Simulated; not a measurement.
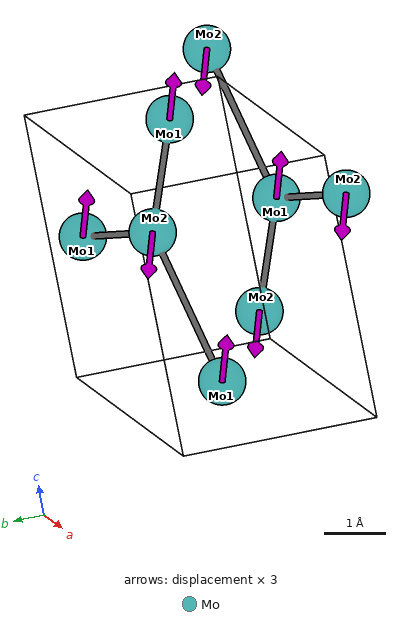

A relaxation of a crystal of Mo (built on the random type) (coarse preliminary run). The starting structure is drawn; purple arrows show the displacements (the part carried along by the change of the cell is left out), magnified 3 times.

The picture is a ball-and-stick view of the cell of the calculation, reduced to other axes, seen from a free direction. Lengths and directions refer to the drawn axes.

Case: random cell without symmetry.

All numbers below come from DFT PBE, scalar-relativistic, plane waves, PAW. Settings: plane-wave cutoff 420 eV; k-point mesh 6 × 6 × 4; occupations gaussian; smearing width 0.1 eV; no spin polarisation; cell and atoms relaxed; force threshold 0.04 eV/Å; at most 70 steps.

What did the optimiser do to the structure, and how much energy did it gain?

The largest moves relative to the cell, 0.34 Å, are those of Mo1 and Mo2. Mo1 goes along [1 0 1]. The drawn cell changes as follows: a 3.218 → 3.020 Å (−6.1 %), b 3.289 → 2.621 Å (−20.3 %), c 4.550 → 5.216 Å (+14.6 %), α 90.4° → 90.0°, β 110.3° → 117.2°, γ 119.2° → 115.7°; the volume changes by −16.8 %. Near-neighbour distances that change, for instance: Mo1–Mo2 1.909 → 2.694 Å, Mo1–Mo2 (another image) 3.492 → 2.720 Å, Mo1–Mo1 3.289 → 2.621 Å, Mo1–Mo1 (another image) 3.294 → 3.021 Å. New near contacts form: Mo1–Mo2 (3.49 → 2.72 Å). Bond angles that change, for instance: Mo2–Mo1–Mo2 94.3° → 67.8°, Mo2–Mo1–Mo2 143.0° → 151.0°, Mo2–Mo1–Mo2 115.9° → 119.6°. The space group (tolerance 0.01 Å) goes from P-1 (No. 2) to C2/c (No. 15). The energy falls by 1618 meV per atom in 8 accepted moves (11 points after the start). Largest force component: 8.5 eV/Å at the start, 0.0019 eV/Å at the end. The pressure goes from 22.52 to 0.17 GPa. The line search rejected the trial steps at points 6, 8 of the run, counted from 0. The SCF was repeated once at an unchanged geometry on a basis and grid sized afresh for the cell, which shifted the energy by 0.6 meV per atom at most.

Run time: the PBE cell relaxation behind this (2 atoms in its input) needed 10 s (wall time) on 4 threads (processor not recorded). The program was a development build.
